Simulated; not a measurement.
Ga2O3

```yaml
crystal:
  lattice:
    - [2.98005, 0.00000, 0.00000]
    - [-1.49002, 2.58080, 0.00000]
    - [0.00000, 0.00000, 20.62419]
  atoms:
    - { symbol: Ga, position: [0.33333, 0.66667, 0.26582] }
    - { symbol: Ga, position: [0.00000, 0.00000, 0.59915] }
    - { symbol: Ga, position: [0.66667, 0.33333, 0.93248] }
    - { symbol: Ga, position: [0.33333, 0.66667, 0.06752] }
    - { symbol: Ga, position: [0.00000, 0.00000, 0.40085] }
    - { symbol: Ga, position: [0.66667, 0.33333, 0.73418] }
    - { symbol: O, position: [0.66667, 0.33333, 0.10261] }
    - { symbol: O, position: [0.33333, 0.66667, 0.43594] }
    - { symbol: O, position: [0.00000, 0.00000, 0.76927] }
    - { symbol: O, position: [0.00000, 0.00000, 0.23073] }
    - { symbol: O, position: [0.66667, 0.33333, 0.56406] }
    - { symbol: O, position: [0.33333, 0.66667, 0.89739] }
    - { symbol: O, position: [0.00000, 0.00000, 0.00000] }
    - { symbol: O, position: [0.66667, 0.33333, 0.33333] }
    - { symbol: O, position: [0.33333, 0.66667, 0.66667] }
```

Space group R-3m; a cell that goes back to a database of computed crystals (as listed there, or changed since), not necessarily the ambient phase; started from the Sb2Te3-166 prototype, which need not be the ambient phase.

Theory: DFT, r2SCAN+rVV10, plane waves, PAW.

Core electrons are frozen (PAW), and the valence fields are smoothed inside the atomic spheres.

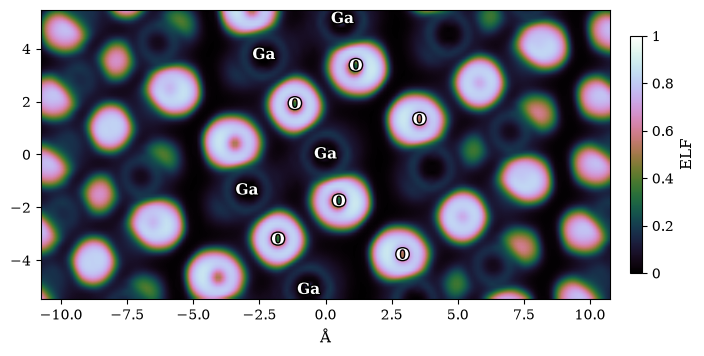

Figure 1. ELF on the (111) plane of the conventional cell.

Interpret the plot.

The section cuts through Ga and O sites. Atoms just off the plane (Ga, 0.3 Å away and O, 0.3 Å away) can leave unmarked features too. Ga–O (1.87 Å): the ELF peaks at about 0.85 in the valence shell of O, 0.6 Å from its nucleus, and is about 0.40 at the midpoint. The ELF also peaks beside O, away from the bonds: lone-pair regions.

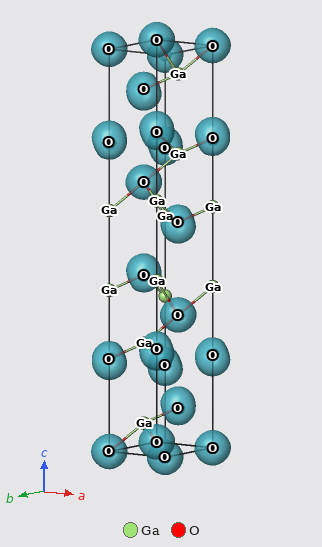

Figure 2. Isosurface of the ELF at 0.65 (cyan), seen at an oblique angle. Core shells and regions of very low density are left out. Sticks mark near contacts.

What do the ELF domains correspond to?

The ELF exceeds this value in nine regions wrapped around O (the valence shell of each), counted in one cell of 15 atoms. Any copies at cell faces, edges or corners count once.

Does the calculation give a band gap?

It is gapped, with a Kohn–Sham gap of 3.1 eV at the computed k-points (the band edges may lie off the mesh, which would make the gap smaller).

Run time: the r2SCAN+rVV10 relaxation behind this (5 atoms in its input) took 81 s (wall time) on 2 threads of Intel Xeon Platinum 8259CL (Skylake/Cascade Lake), with a peak memory of 0.7 GiB. Command: `dft run input.yaml --threads 2 --pin off --max-ram 2211MiB --backend cpu --events-out ev --progress --plain --runs-dir out`. The host was shared with other jobs. The program was a development build.
